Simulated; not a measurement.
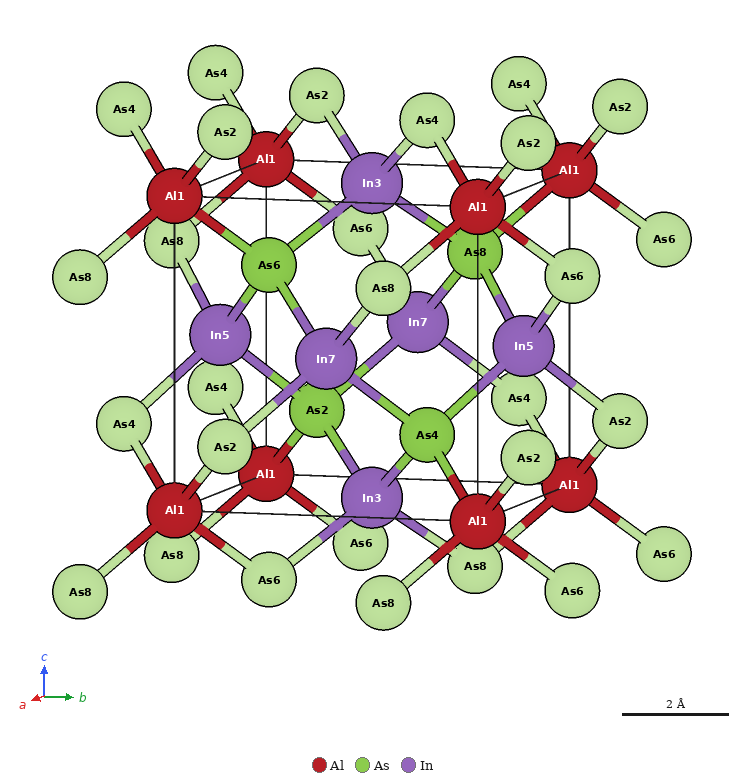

Fig. 1: The structure as given in the input (ball-and-stick view of the cell of the calculation, seen slightly off an axis; neighbours outside the cell are drawn fainter; atoms are numbered from 1 in the order of the input). An atom can appear more than once, as a periodic image. Near neighbours in the periodic cell (some may lie outside the picture): Al has 4 As at 2.48 Å; As has 1 Al at 2.48 Å and 3 In at 2.64 Å; In has 4 As at 2.64 Å.

**AlIn₃As₄: band-structure calculation**

- system: AlIn₃As₄ (P-43m, 8 atoms in the cell)
- method: DFT, r2SCAN, plane waves, PAW, no spin polarisation

The structure was built on a prototype by a generator; it need not be a known phase. The geometry comes from this level: r2SCAN. Figures and captions count atoms from 1; the log counts them from 0 in places.

**The program's output**
```
scf.n_extra_bands = 6 over 51 filled bands (N_el = 102.0): the run solves 57 bands
Engine: dft, x86_64-unknown-linux-gnu
Pseudopotentials: kind: paw
Pseudopotential: Al, paw, valence charge 3, recommended cutoff 500 eV (meta_gga), Al.paw
Pseudopotential: As, paw, valence charge 15, recommended cutoff 500 eV (meta_gga), As.paw
Pseudopotential: In, paw, valence charge 13, recommended cutoff 500 eV (meta_gga), In.paw
Functional definition: r2SCAN
  parameter k0 = 0.174
  parameter k1 = 0.065
  parameter a1 = 4.9479
  exchange = r2scan_x(k0 = k0, k1 = k1, a1 = a1)
  correlation = r2scan_c
Crystal: 8 atoms, lattice volume = 215.483 Å³
Basis set: ecut = 500 eV, 5449 PW (Γ), exchange–correlation on 180×180×180 points (64 copies of the dense FFT grid, shifted against one another)
Bands: 57, of which v1, the nominal top of the filled ones, is band 51 counted from 1 (50 counted from 0)
Symmetry: 24 space group operations
Space group: P-43m (ITA 215), of the structure as read, at distance tolerance 6.0e-5 Å
k-points: 10 of 64 (time reversal used)
Non-local potential: Al, projectors of the file, l = 0: 2, l = 1: 2, l = 2: 1
Non-local potential: As, projectors of the file, l = 0: 2, l = 1: 2, l = 2: 3, l = 3: 1
Non-local potential: In, projectors of the file, l = 0: 2, l = 1: 2, l = 2: 2, l = 3: 2
PAW form: soft (Blöchl's): semilocal exchange-correlation on the pseudo side does not see the compensation charge
PAW frozen core: Al, regenerated for the run's functional (the file was generated under x = pbe(κ = 0.804, μ = 0.2195149727645171), c = pbe(β = 0.06672455060314922))
PAW frozen core: As, regenerated for the run's functional (the file was generated under x = pbe(κ = 0.804, μ = 0.2195149727645171), c = pbe(β = 0.06672455060314922))
PAW frozen core: In, regenerated for the run's functional (the file was generated under x = pbe(κ = 0.804, μ = 0.2195149727645171), c = pbe(β = 0.06672455060314922))
PAW one-centre angular grid: Al, 302 points (default); XC on 160 Gauss nodes
PAW one-centre angular grid: As, 590 points (default); XC on 160 Gauss nodes
PAW one-centre angular grid: In, 590 points (default); XC on 289 of its mesh's 2783 points in the sphere
Initial density: superposition of atomic densities (neutral atoms: chi_scale 0, normalization atom), corrected by the library's trained network
Initial wavefunctions: pseudopotential atomic-orbital guess
Functional: x = r2scan, c = r2scan; τ floored in thin density (d = 2e-4 eV/Å³)
SCF iter   1: F=—  HF=-36837.655571 eV  |F-HF|=—  |Δ(HF+E_count)|=         —  Δρ=5.51e-3  dr2=4.74e-2  dr2_τ=3.16e-2  ethr=1.77e-3  ⟨swp⟩=5.1  Hψ=2000  notcnv=0  defer=31
preconditioner: auto → Resta (q_TF=auto, 2.409 Å⁻¹)  ε∞=3.4  [insulator: Δε(μ)=0.657 eV  Ē_g=12.901 eV  n_scr=56 (ndim 8)  ℏωp=19.9 eV  f_vac=0.079  ε∞_Penn≈3.4]
SCF iter   2: F=—  HF=-36837.693719 eV  |F-HF|=—  |Δ(HF+E_count)|=   3.81e-2  Δρ=2.45e-3  dr2=1.11e-2  dr2_τ=2.43e-4  ethr=4.64e-5  ⟨swp⟩=3.0  Hψ=1239  notcnv=0  defer=35
SCF iter   3: F=—  HF=-36837.693222 eV  |F-HF|=—  |Δ(HF+E_count)|=   4.97e-4  Δρ=8.73e-4  dr2=2.02e-3  dr2_τ=2.74e-5  ethr=1.09e-5  ⟨swp⟩=3.1  Hψ=889  notcnv=0  defer=35
SCF iter   4: F=—  HF=-36837.693250 eV  |F-HF|=—  |Δ(HF+E_count)|=   2.86e-5  Δρ=2.29e-4  dr2=1.51e-4  dr2_τ=2.99e-6  ethr=1.98e-6  ⟨swp⟩=3.0  Hψ=938  notcnv=0  defer=35
SCF iter   5: F=—  HF=-36837.693277 eV  |F-HF|=—  |Δ(HF+E_count)|=   2.70e-5  Δρ=7.43e-5  dr2=1.79e-5  dr2_τ=2.22e-7  ethr=1.48e-7  ⟨swp⟩=2.0  Hψ=1063  notcnv=0  defer=28
SCF iter   6: F=—  HF=-36837.693247 eV  |F-HF|=—  |Δ(HF+E_count)|=   3.01e-5  Δρ=1.28e-5  dr2=4.31e-7  dr2_τ=7.54e-9  ethr=1.75e-8  ⟨swp⟩=2.0  Hψ=776  notcnv=0  defer=17
SCF iter   7: F=-36837.693248 eV  HF=-36837.693248 eV  |F-HF|=6.40e-9  |Δ(HF+E_count)|=   3.42e-7  Δρ=2.19e-6  dr2=1.60e-8  dr2_τ=3.13e-10  ethr=9.80e-11  ⟨swp⟩=10.4  Hψ=2649  notcnv=0
SCF 1 converged in 7 iterations: F = -36837.693248 eV  dr2 = 1.60e-8
  greatest PAW one-centre occupation: 0.999 electrons in one spin orbital (limit 2), on the As atom at site 7 (counted from 0), in its partial waves of l = 2
NSCF: frozen V_eff on 4 k-points
SCF converged after 7 iterations
Free energy (F): -36837.693248 eV
Harris-Foulkes:  -36837.693248 eV  (|F-HF|=6.40e-9)
Internal energy: -36837.693248 eV  (E = F + TS)
E sigma→0 (E₀):  -36837.693248 eV
Fermi energy:    6.997493 eV
--- Per-component energies (eV) ---
  E_band       = -1294.577914
  E_kinetic    = 1164.887373
  E_local      = -12178.343160  (includes V_loc(G=0)·N_el)
  E_nonlocal   = -1566.342801
  E_hartree    = 5999.290010
  E_xc         = -935.288820
  E_vxc        = -686.958414  (∫ρ·V_xc dr)
  E_paw        = -20420.652108  (= ΣΔE_a)
  E_vpaw       = -67.204224  (= ΣTr[D̂ρ^β])
  E_aug_tail   = -0.000003  (compensation charges beyond the density's cutoff)
  E_vtau       = 40.803990  (kinetic-family band-sum trace: ∫τ·v_τ [+ j·A + Jᵃ·Aᵃ] dr)
  E_ewald      = -8898.250636
  E_core_change = -2.993101  (= ΣΔE_core)
  E_smearing   = -0.000000  (= −TS)
  E_closure    = 0.000000  (closes the sum)
  Σ components = -36837.693248   (vs F -36837.693248, Δ=0.00e0)
--- Forces (eV/Å), atoms counted from 1 ---
  atom   1  Al    -0.00000000     0.00000000    -0.00000000
  atom   2  As    -0.00180652    -0.00180652    -0.00180652
  atom   3  In    -0.00000000     0.00000000    -0.00000000
  atom   4  As     0.00180652     0.00180652    -0.00180652
  atom   5  In    -0.00000000     0.00000000     0.00000000
  atom   6  As     0.00180652    -0.00180652     0.00180652
  atom   7  In    -0.00000000     0.00000000    -0.00000000
  atom   8  As    -0.00180652     0.00180652     0.00180652
  max |Σ_I F_I| component: 2.04e-16 eV/Å
--- Stress (GPa, compression-positive) ---
       -0.016565       0.000000       0.000000
        0.000000      -0.016565      -0.000000
        0.000000      -0.000000      -0.016565
  P = ⅓ Tr σ = -0.0166 GPa (-0.166 kbar)
--- Band table (eV; the first three rows and the last of 10) ---
  k-point 0: bands = ["-28.3908", "-28.3908", "-28.3902", "-28.3902", "-28.3902", "-28.3896", "-28.3896", "-28.3896", "-28.3783", "-28.3769", "-28.3769", "-28.3769", "-28.3734", "-28.3734", "-28.3734", "-28.3733", "-28.3733", "-28.3726", "-28.3726", "-28.3726", "-7.8531", "-7.8531", "-7.8531", "-7.6887", "-7.6887", "-7.6887", "-7.6430", "-7.6337", "-7.6337", "-7.6337", "-7.6029", "-7.6029", "-7.5905", "-7.5905", "-7.5526", "-5.1199", "-3.1144", "-3.1144", "-3.1144", "1.2649", "1.3146", "1.3146", "4.6321", "4.6321", "4.6321", "4.8576", "4.8576", "4.8576", "6.9975", "6.9975", "6.9975", "7.6910", "8.9706", "8.9706", "8.9706", "9.1324", "9.1324"]
  k-point 1: bands = ["-28.3907", "-28.3906", "-28.3903", "-28.3901", "-28.3901", "-28.3898", "-28.3896", "-28.3896", "-28.3781", "-28.3771", "-28.3769", "-28.3769", "-28.3734", "-28.3734", "-28.3734", "-28.3733", "-28.3732", "-28.3727", "-28.3727", "-28.3727", "-7.8446", "-7.8446", "-7.8403", "-7.7096", "-7.6865", "-7.6865", "-7.6480", "-7.6480", "-7.6361", "-7.6350", "-7.6031", "-7.5966", "-7.5947", "-7.5892", "-7.5581", "-4.9050", "-3.5432", "-3.0921", "-3.0921", "1.3529", "1.4179", "1.9701", "4.3239", "4.4015", "4.4136", "4.4136", "5.0021", "5.0021", "5.3756", "6.5475", "6.5475", "9.0241", "9.3438", "9.6744", "9.8547", "9.8547", "10.1451"]
  k-point 2: bands = ["-28.3906", "-28.3905", "-28.3903", "-28.3901", "-28.3900", "-28.3900", "-28.3897", "-28.3897", "-28.3779", "-28.3773", "-28.3769", "-28.3769", "-28.3734", "-28.3733", "-28.3733", "-28.3733", "-28.3731", "-28.3728", "-28.3728", "-28.3728", "-7.8353", "-7.8353", "-7.8224", "-7.7350", "-7.6770", "-7.6770", "-7.6705", "-7.6705", "-7.6360", "-7.6255", "-7.6088", "-7.5976", "-7.5927", "-7.5820", "-7.5674", "-4.3443", "-4.2840", "-3.0696", "-3.0696", "1.4330", "1.5403", "3.2244", "3.7097", "4.0015", "4.1620", "4.1751", "4.1751", "5.5005", "5.5005", "5.8310", "5.8310", "9.5886", "9.7719", "10.1689", "10.4852", "11.6129", "11.6129"]
  k-point 9: bands = ["-28.3902", "-28.3902", "-28.3902", "-28.3901", "-28.3901", "-28.3901", "-28.3899", "-28.3899", "-28.3778", "-28.3771", "-28.3771", "-28.3771", "-28.3733", "-28.3733", "-28.3732", "-28.3732", "-28.3732", "-28.3729", "-28.3729", "-28.3729", "-7.8604", "-7.7904", "-7.7904", "-7.7904", "-7.6859", "-7.6859", "-7.6859", "-7.6726", "-7.6726", "-7.6063", "-7.6063", "-7.6063", "-7.5699", "-7.5699", "-7.5699", "-3.6857", "-3.6857", "-3.6857", "-3.5703", "1.2690", "1.2690", "1.2690", "1.5021", "5.7839", "5.7839", "5.7839", "6.2422", "6.2422", "6.2422", "6.3064", "6.3064", "8.4826", "8.4826", "8.4826", "8.8686", "11.7172", "11.7172"]
```

**File bands.tsv**
```
# k_distance	band_0	band_1	band_2	band_3	band_4	band_5	band_6	band_7	band_8	band_9	band_10	band_11	band_12	band_13	band_14	band_15	band_16	band_17	band_18	band_19	band_20	band_21	band_22	band_23	band_24	band_25	band_26	band_27	band_28	band_29	band_30	band_31	band_32	band_33	band_34	band_35	band_36	band_37	band_38	band_39	band_40	band_41	band_42	band_43	band_44	band_45	band_46	band_47	band_48	band_49	band_50	band_51	band_52	band_53	band_54	band_55	band_56
# fermi_ev = 6.997493
# lock_threshold_ev = 1e-6
# [0, 0, 0] at k_distance = 0.000000
# [0, 0.5, 0] at k_distance = 0.524017
# [0.5, 0.5, 0] at k_distance = 1.048035
# [0.5, 0.5, 0.5] at k_distance = 1.572052
# levels_relative_to = fermi_ev
# free_energy_ev = -36837.693248
# largest_residual_norms_ev = 7.052e-4 8.290e-4 8.100e-4 8.059e-4 6.194e-4 6.311e-4 6.251e-4 7.092e-4 6.171e-4 6.291e-4 6.147e-4 6.376e-4 5.864e-4 6.138e-4 6.749e-4 6.967e-4 8.599e-4 6.175e-4 6.907e-4 8.178e-4 2.314e-4 2.610e-4 2.225e-4 2.656e-4 1.971e-4 2.349e-4 2.794e-4 2.379e-4 2.346e-4 2.304e-4 2.179e-4 2.528e-4 2.184e-4 2.140e-4 2.538e-4 8.643e-4 8.880e-4 8.709e-4 7.692e-4 9.741e-4 1.156e-3 1.213e-3 8.859e-4 5.000e-4 4.418e-4 4.901e-4 3.542e-4 3.369e-4 4.295e-4 6.057e-4 7.411e-4 1.577e-3 1.589e-3 1.893e-3 1.516e-3 1.636e-3 2.038e-3
0.000000	-35.388322	-35.388322	-35.387698	-35.387698	-35.387698	-35.387062	-35.387062	-35.387062	-35.375769	-35.374405	-35.374405	-35.374405	-35.370931	-35.370931	-35.370931	-35.370808	-35.370808	-35.370117	-35.370117	-35.370117	-14.850569	-14.850569	-14.850569	-14.686151	-14.686151	-14.686151	-14.640541	-14.631227	-14.631227	-14.631227	-14.600367	-14.600367	-14.587984	-14.587984	-14.550067	-12.117352	-10.111859	-10.111859	-10.111859	-5.732596	-5.682911	-5.682911	-2.365441	-2.365441	-2.365441	-2.139897	-2.139897	-2.139897	0.000000	0.000000	0.000000	0.693553	1.973120	1.973120	1.973120	2.134941	2.134941
0.524017	-35.388069	-35.387950	-35.387772	-35.387615	-35.387532	-35.387532	-35.387224	-35.387224	-35.375365	-35.374810	-35.374402	-35.374402	-35.370899	-35.370842	-35.370803	-35.370803	-35.370619	-35.370306	-35.370251	-35.370251	-14.832763	-14.832763	-14.819882	-14.732513	-14.674533	-14.674533	-14.668005	-14.668005	-14.633505	-14.622988	-14.606268	-14.595064	-14.590224	-14.579514	-14.564900	-11.341756	-11.281512	-10.067073	-10.067073	-5.564461	-5.457161	-3.773113	-3.287754	-2.995989	-2.835484	-2.822420	-2.822420	-1.496966	-1.496966	-1.166484	-1.166484	2.591087	2.774407	3.171395	3.487694	4.615365	4.615365
1.048035	-35.387744	-35.387744	-35.387617	-35.387617	-35.387609	-35.387543	-35.387531	-35.387504	-35.375196	-35.374652	-35.374579	-35.374579	-35.370778	-35.370761	-35.370709	-35.370709	-35.370700	-35.370366	-35.370366	-35.370342	-14.843547	-14.791325	-14.786096	-14.786096	-14.676271	-14.676271	-14.671488	-14.671422	-14.669135	-14.605700	-14.604690	-14.604690	-14.577370	-14.574623	-14.574623	-10.758576	-10.758576	-10.754788	-10.666879	-4.958412	-4.858164	-4.858164	-4.612187	-2.848139	-2.848139	-2.703943	-2.671312	-1.117728	-1.117728	-1.006084	-0.583438	2.721951	3.288182	3.348573	3.348573	5.115860	5.451297
1.572052	-35.387729	-35.387729	-35.387729	-35.387642	-35.387642	-35.387642	-35.387412	-35.387412	-35.375267	-35.374605	-35.374605	-35.374605	-35.370757	-35.370757	-35.370686	-35.370686	-35.370686	-35.370362	-35.370362	-35.370362	-14.857892	-14.787941	-14.787941	-14.787941	-14.683428	-14.683428	-14.683428	-14.670073	-14.670073	-14.603756	-14.603756	-14.603756	-14.567354	-14.567354	-14.567354	-10.683162	-10.683162	-10.683162	-10.567818	-5.728459	-5.728459	-5.728459	-5.495400	-1.213605	-1.213605	-1.213605	-0.755314	-0.755314	-0.755314	-0.691138	-0.691138	1.485115	1.485115	1.485115	1.871069	4.719718	4.719718
```

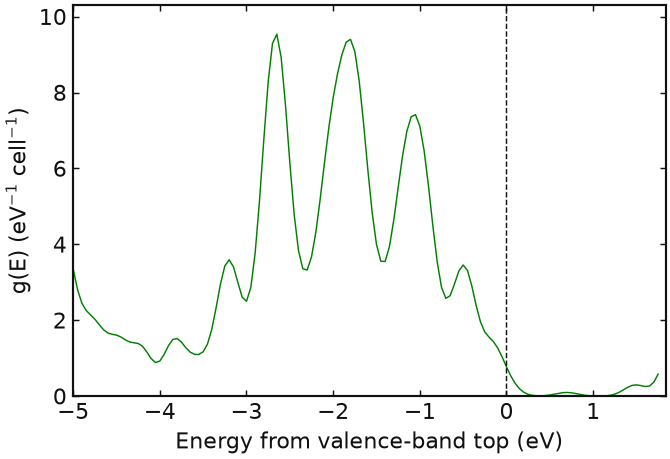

Fig. 2: Density of states (the curve is built from the levels of the k mesh with Gaussians 0.3 eV wide, which also blur the band edges), with energies from the valence-band top. There is a gap of 0.69 eV on the k-point mesh. The curves stop near 1.8 eV above the Fermi level, where the computed bands end. Small ripples come from the finite k-point mesh.

The run was set up as follows.

**The input**
```yaml
crystal:
  lattice:
    - [5.9952084305, 0.0, 0.0]
    - [0.0, 5.9952084305, 0.0]
    - [0.0, 0.0, 5.9952084305]
  atoms:
    - { symbol: Al, position: [0.0, 0.0, 0.0] }
    - { symbol: As, position: [0.2391548281, 0.2391548281, 0.2391548281] }
    - { symbol: In, position: [0.5, 0.5, 0.0] }
    - { symbol: As, position: [0.7608451719, 0.7608451719, 0.2391548281] }
    - { symbol: In, position: [0.5, 0.0, 0.5] }
    - { symbol: As, position: [0.7608451719, 0.2391548281, 0.7608451719] }
    - { symbol: In, position: [0.0, 0.5, 0.5] }
    - { symbol: As, position: [0.2391548281, 0.7608451719, 0.7608451719] }
kpoints:
  mp_grid: { grid: [4, 4, 4] }
  band_path:
    path: [[0.0, 0.0, 0.0], [0.0, 0.5, 0.0], [0.5, 0.5, 0.0], [0.5, 0.5, 0.5]]
    npoints: 1
hamiltonian:
  xc: r2scan
scf:
  occupations: { method: fixed }
  n_extra_bands: 6
output:
  forces: true
  stress: true
  eigenvalues: true
```

Launched with:
```bash
dft run input.yaml --threads 4 --pin off --max-ram 6451MiB --backend cpu --events-out ev --progress --plain --runs-dir out
```

**Results in brief**

- outcome: converged
- space group (tolerance 0.01 Å): P-43m (215)
- electrons treated: 102
- free energy: −36837.6932 eV
- Fermi energy: 6.997 eV
- gap on the k-point mesh: 0.69 eV
- pressure: −0.02 GPa
- largest force (length of the vector): 0.003 eV/Å
- hardware: 4 threads of AMD EPYC (Zen 3), 32 GiB of memory available, shared host
- wall time: 11 s (CPU time 39 s)
- peak memory: 1 GiB
